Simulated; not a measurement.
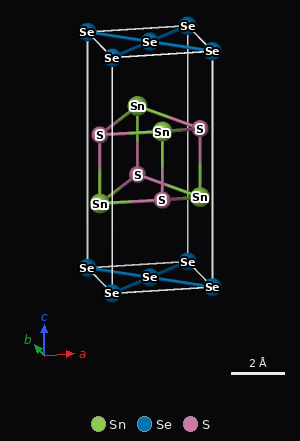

Normal modes of solid SnSeS (a generated structure), at the zone centre. The picture is a ball-and-stick view of the cell of the calculation, seen slightly off an axis.

All numbers below come from DFT PBE, scalar-relativistic, plane waves, PAW. Set-up: plane-wave cutoff 420 eV; k-point mesh 10 × 10 × 4; occupations fermi dirac; smearing width 0.15 eV; no spin polarisation.

The frequencies depend somewhat on the k-mesh and the smearing.

### List the optical modes.

The calculation's cell holds 6 atoms, so there are 15 optical modes, in 10 levels. The optical modes span B₁g + 2E_u + 3E_g + 2A₂u + 2A₁g. One level is unstable (imaginary frequency).

| level | symmetry | frequency (cm⁻¹) | activity |
| --- | --- | --- | --- |
| 1 | B₁g | 20i | Raman-active |
| 2 | E_u | 13 | infrared-active |
| 3 | E_g | 29 | Raman-active |
| 4 | A₂u | 49 | infrared-active |
| 5 | A₁g | 83 | Raman-active |
| 6 | E_u | 89 | infrared-active |
| 7 | E_g | 105 | Raman-active |
| 8 | A₂u | 148 | infrared-active |
| 9 | E_g | 173 | Raman-active |
| 10 | A₁g | 192 | Raman-active |

The crystal is a metal, so free carriers screen the infrared response.

The modes drawn as arrows (one member of each degenerate set), 6 of the levels:

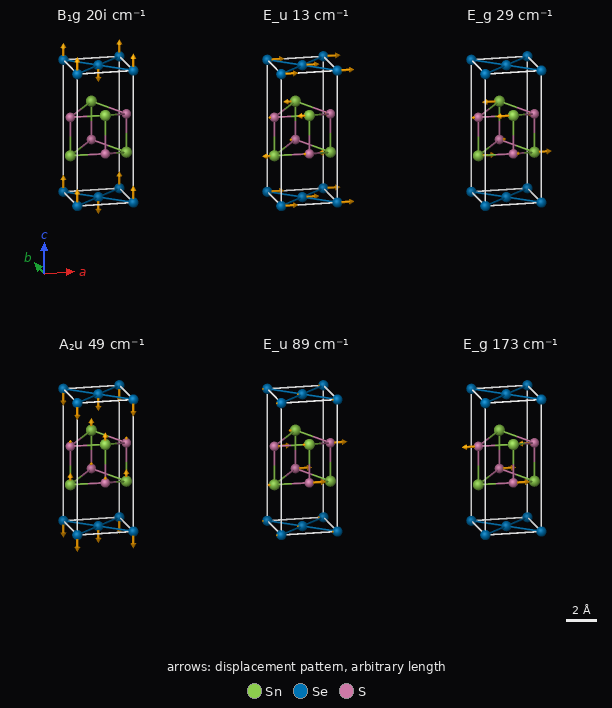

Timing: the PBE phonon run behind this needed 13 min on one thread of Intel Xeon 6975P-C (Granite Rapids), with a peak memory of 1.7 GiB. Launch command: `dft run input.yaml --threads 1 --pin off --max-ram 2560MiB --backend cpu --events-out ev --progress --plain --runs-dir out`. The host was shared with other jobs. The program was a development build.
